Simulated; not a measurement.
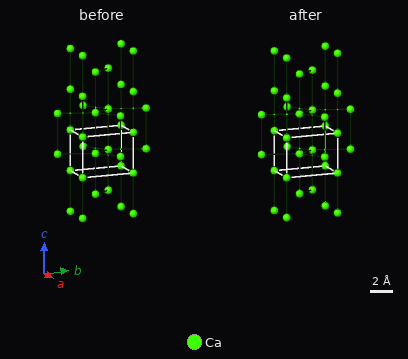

The structure of crystalline Ca (a generated structure, set up in P6/mmm) before (left) and after (right) a relaxation, at one scale.

The picture is a ball-and-stick view of the cell of the calculation, repeated 1 × 1 × 2 with one cell outlined, seen slightly off an axis.

Phase: omega (AlB2-type).

Theory: DFT, BLYP, plane waves (420 eV) with PAW, scalar-relativistic.

Input
```yaml
crystal:
  lattice:
    - [6.2706255792, 0.0, 0.0]
    - [-3.1353127896, 5.4305210492, 0.0]
    - [0.0, 0.0, 3.8438934801]
  atoms:
    - { symbol: Ca, position: [0.0, 0.0, 0.0] }
    - { symbol: Ca, position: [0.3333333333, 0.6666666667, 0.5] }
    - { symbol: Ca, position: [0.6666666667, 0.3333333333, 0.5] }
hamiltonian:
  xc: blyp
  pseudopotentials:
    kind: paw
    paw:
      Ca: "pseudopotentials/Ca.paw"
basis:
  ecutwfc: 420
  fft_grid_basis: typed
kpoints:
  mp_grid: { grid: [6, 6, 8], shift: [0, 0, 0] }
magnetization:
  spin_polarized: false
scf:
  occupations: { method: fermi_dirac, width: 0.1 }
relax:
  max_steps: 60
  f_tol: 0.01
  cell: {}
```

Launched with:
```bash
dft run input.yaml --threads 2 --pin off --max-ram 5120MiB --backend cpu --events-out ev --progress --plain --runs-dir out
```

Describe what moved and what it gained.

Answer. The atoms keep their places relative to the cell (all moves are under 0.005 Å). Cell: a = b 6.271 → 6.295 Å (+0.4 %), c 3.844 → 3.770 Å (−1.9 %). Volume −1.2 %. Some distances before and after: Ca1–Ca1 3.844 → 3.770 Å, Ca2–Ca3 3.620 → 3.635 Å. The space group stays P6/mmm (No. 191). After 2 accepted moves (3 points after the start) the energy has fallen by 1.4 meV per atom. All forces vanish by symmetry, so only the cell relaxes. Pressure: −0.14 GPa at the start and 0.00 GPa at the end. At 1 point the geometry stayed and the basis and grid were re-selected for the new cell (energy shift of less than 0.05 meV per atom at most each time). Cost: 10 s on 2 threads of Arm Neoverse V1, with other jobs on the host, peak memory 0.41 GiB.
